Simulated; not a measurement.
**MgCl$_{2}$: band-structure calculation (part 2 of 2)**

The same run, continued: MgCl$_{2}$ (P-3m1, 3 atoms in the cell); DFT, HSE06, plane waves, PAW, no spin polarisation; cutoff 420 eV, 6×6×4 k-mesh, fixed occupations. The structure was built on a prototype by a generator. The geometry comes from this level: r2scan-rvv10 (a point of a series of strains). It belongs to a series of runs on one base structure; here: biaxial_xy strain -4.2%.

Geometry of the input (Å; fractional positions):
```
3.4709  0.0000  0.0000
-1.7354  3.0059  0.0000
0.0000  0.0000  5.8291
Mg 0.0000  0.0000  0.0000
Cl 0.3333  0.6667  0.2429
Cl 0.6667  0.3333  0.7571
```

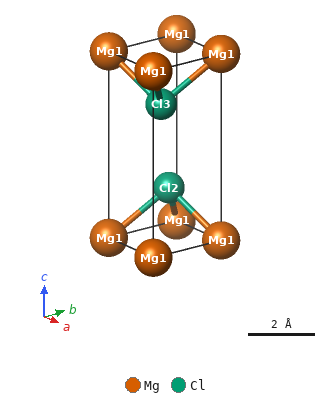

The structure (ball-and-stick view of the cell of the calculation, seen slightly off an axis; atoms are numbered from 1 in the order of the input).

Log, continued:
```
SCF iter   1: F=—  HF=-4090.103072 eV  |F-HF|=—  |Δ(HF+E_count)|=         —  Δρ=3.81e-3  dr2=5.06e-3  ethr=9.12e-7  ⟨swp⟩=8.0  Hψ=2037  notcnv=0
preconditioner: auto → none  [insulator: Δε(μ)=7.475 eV  Ē_g=15.230 eV  n_scr=10 (ndim 8)  ℏωp=19.0 eV  f_vac=0.036]
SCF iter   2: F=—  HF=-4090.101045 eV  |F-HF|=—  |Δ(HF+E_count)|=   2.03e-3  Δρ=1.58e-3  dr2=1.23e-3  ethr=9.12e-7  ⟨swp⟩=4.0  Hψ=1402  notcnv=0
SCF iter   3: F=—  HF=-4090.100888 eV  |F-HF|=—  |Δ(HF+E_count)|=   1.57e-4  Δρ=4.28e-4  dr2=4.63e-4  ethr=9.12e-7  ⟨swp⟩=3.3  Hψ=1257  notcnv=0
SCF iter   4: F=—  HF=-4090.103757 eV  |F-HF|=—  |Δ(HF+E_count)|=   2.87e-3  Δρ=3.61e-4  dr2=5.36e-5  ethr=8.88e-7  ⟨swp⟩=4.0  Hψ=1302  notcnv=0
SCF iter   5: F=—  HF=-4090.103747 eV  |F-HF|=—  |Δ(HF+E_count)|=   9.86e-6  Δρ=6.25e-5  dr2=4.38e-6  ethr=2.07e-7  ⟨swp⟩=3.0  Hψ=941  notcnv=0
SCF iter   6: F=—  HF=-4090.103784 eV  |F-HF|=—  |Δ(HF+E_count)|=   3.71e-5  Δρ=5.97e-5  dr2=3.92e-6  ethr=5.08e-9  ⟨swp⟩=4.4  Hψ=1489  notcnv=0
SCF iter   7: F=-4090.103783 eV  HF=-4090.103783 eV  |F-HF|=2.41e-7  |Δ(HF+E_count)|=   1.07e-6  Δρ=1.11e-5  dr2=6.77e-8  ethr=5.08e-9  ⟨swp⟩=3.7  Hψ=1135  notcnv=0
SCF 2 converged in 7 iterations: F = -4090.103783 eV  dr2 = 6.77e-8
  Residual-converged pass: ⟨swp⟩=3.0  Hψ=1015  notcnv=0  max |occ|·‖R‖ = 6.3e-6 eV (tolerance 6.7e-6 eV)  dr2=6.76e-8  dr2_onsite=3.98e-9  max |Δocc| = 0.0e0
hybrid outer 1: dexx = +3.142e-3 eV, tail = 2.46e-5 eV
Exchange kernel: α = 0.2500, screened, ω = 0.2079 Å⁻¹, Wigner–Seitz truncation, v(0) = 1045.8834 eV·Å³, q-mesh 6×6×4, nearest image of the exchange supercell L = 20.83 Å, pair-density grid 15×15×24, without the augmentation charges, whose exchange is taken in its separable form by FFT convolution over the k-point mesh (sized by the pseudopotential files, 24×24×40 at the most), smooth part of the exact exchange by density-matrix convolution
Frozen-core exchange: fock
SCF iter   1: F=—  HF=-4090.103732 eV  |F-HF|=—  |Δ(HF+E_count)|=         —  Δρ=2.35e-5  dr2=3.92e-7  ethr=5.14e-7  ⟨swp⟩=2.2  Hψ=869  notcnv=0
preconditioner: auto → none  [insulator: Δε(μ)=7.515 eV  Ē_g=15.241 eV  n_scr=10 (ndim 8)  ℏωp=19.0 eV  f_vac=0.041]
SCF iter   2: F=—  HF=-4090.103732 eV  |F-HF|=—  |Δ(HF+E_count)|=   3.24e-8  Δρ=1.06e-5  dr2=3.28e-8  ethr=1.20e-9  ⟨swp⟩=4.0  Hψ=1291  notcnv=0
SCF iter   3: F=—  HF=-4090.103732 eV  |F-HF|=—  |Δ(HF+E_count)|=   8.64e-8  Δρ=3.13e-6  dr2=2.99e-9  ethr=1.04e-10  ⟨swp⟩=4.3  Hψ=1281  notcnv=0  defer=6
SCF iter   4: F=-4090.103732 eV  HF=-4090.103732 eV  |F-HF|=1.27e-11  |Δ(HF+E_count)|=  4.39e-10  Δρ=4.91e-7  dr2=1.44e-10  ethr=1.12e-11  ⟨swp⟩=3.2  Hψ=1164  notcnv=0
SCF 3 converged in 4 iterations: F = -4090.103732 eV  dr2 = 1.44e-10
  Residual-converged pass: ⟨swp⟩=3.0  Hψ=847  notcnv=0  max |occ|·‖R‖ = 5.1e-7 eV (tolerance 5.4e-7 eV)  dr2=1.45e-10  dr2_onsite=1.94e-12  max |Δocc| = 0.0e0
hybrid outer 2: dexx = +9.779e-8 eV, tail = 9.10e-9 eV, Δε = 2.08e-3 eV (about 7.43e-5 eV left of the loop's levels), ΔF = 9.30e-4 eV/Å (tail 4.45e-4)
the search or the solves at the SCF's close seem to have found levels that the self-consistency loop had missed (the run counts 1). By its estimate they hold under 1e-12 electrons; where the run keeps them, the occupations were computed again with them
NSCF: frozen V_eff on 6 k-points
hybrid SCF converged: 2 outer / 11 inner (+2 warm-up), last move |dexx| = 9.78e-8 eV, tail = 9.10e-9 eV
Stability not checked: this state was not tested for a lower state beside it, because the functional holds exact exchange (a hybrid, or Hartree-Fock), whose exchange loop this test does not read (fock_operator; see scf.lower_state_search)
Free energy (F): -4090.103732 eV
Frozen-core exchange: fock
Harris-Foulkes:  -4090.103732 eV  (|F-HF|=1.27e-11)
Internal energy: -4090.103732 eV  (E = F + TS)
E sigma→0 (E₀):  -4090.103732 eV
Fermi energy:    2.080882 eV
--- Per-component energies (eV) ---
  E_band       = -441.176565
  E_kinetic    = 402.365210
  E_local      = -2321.093137  (includes V_loc(G=0)·N_el)
  E_nonlocal   = 151.313862
  E_hartree    = 844.005154
  E_xc         = -197.511808
  E_vxc        = -227.212582  (∫ρ·V_xc dr)
  E_exx        = -82.484743  (= α·E_x^exact, valence–valence)
  E_paw        = -1578.019275  (= ΣΔE_a)
  E_vpaw       = 30.408727  (= ΣTr[D̂ρ^β])
  E_aug_tail   = 0.000180  (compensation charges beyond the density's cutoff)
  E_ewald      = -1308.421994
  E_core_change = -0.257181  (= ΣΔE_core)
  E_smearing   = -0.000000  (= −TS)
  E_closure    = -0.000000  (closes the sum)
  Σ components = -4090.103732   (vs F -4090.103732, Δ=0.00e0)
--- Forces (eV/Å), atoms counted from 1 ---
  atom   1  Mg     0.00000000     0.00000000     0.00000000
  atom   2  Cl     0.00000000     0.00000000    -0.09110643
  atom   3  Cl    -0.00000000    -0.00000000     0.09110643
  max |Σ_I F_I| component: 9.25e-18 eV/Å
--- Stress (GPa, compression-positive) ---
        5.791672       0.000000       0.000000
        0.000000       5.791672       0.000000
        0.000000       0.000000       1.943687
  P = ⅓ Tr σ = 4.5090 GPa (45.090 kbar)
--- Band table (eV; the first three rows and the last of 24) ---
  k-point 0: bands = ["-75.8444", "-40.7470", "-40.7470", "-40.7398", "-13.2993", "-12.3248", "-1.8046", "1.6059", "1.6059", "2.0522", "2.0809", "2.0809", "9.5953", "10.9679", "14.4939", "14.5487"]
  k-point 1: bands = ["-75.8444", "-40.7470", "-40.7470", "-40.7398", "-13.2151", "-12.4388", "-1.4052", "1.4171", "1.6456", "1.6456", "2.0381", "2.0381", "10.2046", "11.0530", "14.4061", "14.4354"]
  k-point 2: bands = ["-75.8444", "-40.7470", "-40.7470", "-40.7398", "-13.0972", "-12.5859", "-0.7440", "0.5505", "1.6965", "1.6965", "1.9840", "1.9840", "10.9355", "11.0734", "14.3692", "14.3692"]
  k-point 23: bands = ["-75.8436", "-40.7554", "-40.7554", "-40.7374", "-12.0609", "-12.0609", "-1.0340", "-0.9835", "-0.9835", "-0.2426", "1.4429", "1.4429", "12.1497", "12.1497", "12.1581", "14.2767"]
```

File bands.tsv:
```
# k_distance	band_0	band_1	band_2	band_3	band_4	band_5	band_6	band_7	band_8	band_9	band_10	band_11	band_12	band_13	band_14	band_15
# fermi_ev = 2.080882
# lock_threshold_ev = 1e-6
# [0, 0, 0] at k_distance = 0.000000
# [0.5, 0, 0] at k_distance = 1.045149
# [0.3333333333, 0.3333333333, 0] at k_distance = 1.648567
# [0, 0, 0.5] at k_distance = 2.970276
# [0.5, 0, 0.5] at k_distance = 4.015425
# [0.3333333333, 0.3333333333, 0.5] at k_distance = 4.618842
# levels_relative_to = fermi_ev
# free_energy_ev = -4090.103732
# largest_residual_norms_ev = 5.347e-5 1.373e-4 1.386e-4 1.665e-4 1.551e-4 1.552e-4 5.520e-4 5.585e-4 5.709e-4 8.145e-4 4.672e-4 5.143e-4 8.172e-4 1.081e-3 7.702e-4 1.098e-3
0.000000	-77.925269	-42.827851	-42.827851	-42.820644	-15.380152	-14.405674	-3.885456	-0.474942	-0.474942	-0.028676	0.000000	0.000000	7.514392	8.886968	12.412977	12.467866
1.045149	-77.924561	-42.839929	-42.830770	-42.818557	-14.365572	-14.106005	-3.864204	-3.136559	-1.942570	-1.344629	-0.938128	-0.512141	8.530967	9.441196	9.522142	12.362656
1.648567	-77.924471	-42.836282	-42.836282	-42.818310	-14.145360	-14.145360	-3.367969	-2.629337	-2.629337	-1.965639	-1.288312	-1.288312	8.943361	11.258225	11.258225	12.057957
2.970276	-77.925272	-42.827851	-42.827851	-42.820648	-15.178088	-14.666749	-2.824849	-1.530379	-0.384333	-0.384333	-0.096862	-0.096862	8.854603	8.992492	12.288294	12.288294
4.015425	-77.924561	-42.839926	-42.830773	-42.818557	-14.289557	-14.179539	-3.971222	-3.596695	-1.160544	-1.140612	-0.882716	-0.737478	8.507019	8.997932	9.686347	11.063255
4.618842	-77.924472	-42.836279	-42.836279	-42.818308	-14.141808	-14.141808	-3.114922	-3.064334	-3.064334	-2.323443	-0.637986	-0.637986	10.068803	10.068803	10.077188	12.195836
```

File rho_z.tsv:
```
# z_ang	rho[e/angstrom^3]
# format = dft-planar-average/11
# lattice	3.470890324	0.000000000	0.000000000
# lattice	-1.735445162	3.005879195	0.000000000
# lattice	0.000000000	0.000000000	5.829116998
# sites	3
# site	12	0.000000000	0.000000000	0.000000000
# site	17	0.000000000	2.003919463	1.416119474
# site	17	1.735445162	1.001959732	4.412997523
0.000000	1.313275e0
0.145728	1.134463e0
0.291456	7.449779e-1
0.437184	4.217911e-1
0.582912	2.996079e-1
0.728640	3.241570e-1
0.874368	3.963692e-1
1.020095	4.566967e-1
1.165823	4.808113e-1
1.311551	4.747506e-1
1.457279	4.617380e-1
1.603007	4.518222e-1
1.748735	4.281179e-1
1.894463	3.694847e-1
2.040191	2.819048e-1
2.185919	1.942419e-1
2.331647	1.264939e-1
2.477375	8.078186e-2
2.623103	5.288841e-2
2.768831	3.816517e-2
2.914558	3.361491e-2
3.060286	3.816517e-2
3.206014	5.288841e-2
3.351742	8.078186e-2
3.497470	1.264939e-1
3.643198	1.942419e-1
3.788926	2.819048e-1
3.934654	3.694847e-1
4.080382	4.281179e-1
4.226110	4.518222e-1
4.371838	4.617380e-1
4.517566	4.747506e-1
4.663294	4.808113e-1
4.809022	4.566967e-1
4.954749	3.963692e-1
5.100477	3.241570e-1
5.246205	2.996079e-1
5.391933	4.217911e-1
5.537661	7.449779e-1
5.683389	1.134463e0
```

File v_z.tsv:
```
# z_ang	v_es[eV]	v_tot[eV]
# format = dft-planar-average/11
# xc	hse06
# density_cutoff_ev	1680
# datasets	Mg=:simpson_from_first_knot:soft:fock:shift=0	Cl=:simpson_from_first_knot:soft:fock:shift=0
# lattice	3.470890324	0.000000000	0.000000000
# lattice	-1.735445162	3.005879195	0.000000000
# lattice	0.000000000	0.000000000	5.829116998
# sites	3
# site	12	0.000000000	0.000000000	0.000000000
# site	17	0.000000000	2.003919463	1.416119474
# site	17	1.735445162	1.001959732	4.412997523
0.000000	-4.087391e0	-1.158418e1
0.145728	-3.475907e0	-1.101631e1
0.291456	-1.877452e0	-9.522997e0
0.437184	7.500397e-2	-7.719344e0
0.582912	1.487125e0	-6.459363e0
0.728640	1.614057e0	-6.567174e0
0.874368	7.045254e-1	-7.818076e0
1.020095	-4.354898e-1	-9.336897e0
1.165823	-1.307460e0	-1.050493e1
1.311551	-1.702453e0	-1.101419e1
1.457279	-1.469327e0	-1.071074e1
1.603007	-5.334690e-1	-9.496432e0
1.748735	1.059897e0	-7.449636e0
1.894463	3.184355e0	-4.736726e0
2.040191	5.555390e0	-1.691184e0
2.185919	7.661442e0	1.145516e0
2.331647	9.027576e0	3.217398e0
2.477375	9.770450e0	4.610581e0
2.623103	1.019704e1	5.612330e0
2.768831	1.041048e1	6.195143e0
2.914558	1.047878e1	6.375995e0
3.060286	1.041048e1	6.195143e0
3.206014	1.019704e1	5.612330e0
3.351742	9.770450e0	4.610581e0
3.497470	9.027576e0	3.217398e0
3.643198	7.661442e0	1.145516e0
3.788926	5.555390e0	-1.691184e0
3.934654	3.184355e0	-4.736726e0
4.080382	1.059897e0	-7.449636e0
4.226110	-5.334690e-1	-9.496432e0
4.371838	-1.469327e0	-1.071074e1
4.517566	-1.702453e0	-1.101419e1
4.663294	-1.307460e0	-1.050493e1
4.809022	-4.354898e-1	-9.336897e0
4.954749	7.045254e-1	-7.818076e0
5.100477	1.614057e0	-6.567174e0
5.246205	1.487125e0	-6.459363e0
5.391933	7.500397e-2	-7.719344e0
5.537661	-1.877452e0	-9.522997e0
5.683389	-3.475907e0	-1.101631e1
```

Summary:

```tsv
quantity	value
outcome	converged
space group (tolerance 0.01 Å)	P-3m1 (164)
electrons treated	24
free energy	−4090.1037 eV
Fermi energy	2.081 eV
gap on the k-point mesh	7.51 eV
pressure	4.51 GPa
largest force (length of the vector)	0.091 eV/Å
hardware	4 threads of an x86-64 CPU, shared host
wall time	12 s (CPU time 40 s)
peak memory	1.2 GiB
```

The program warns: the exchange loop's threshold is looser than advised for the stress; the SCF threshold is looser than advised for the printed stress.
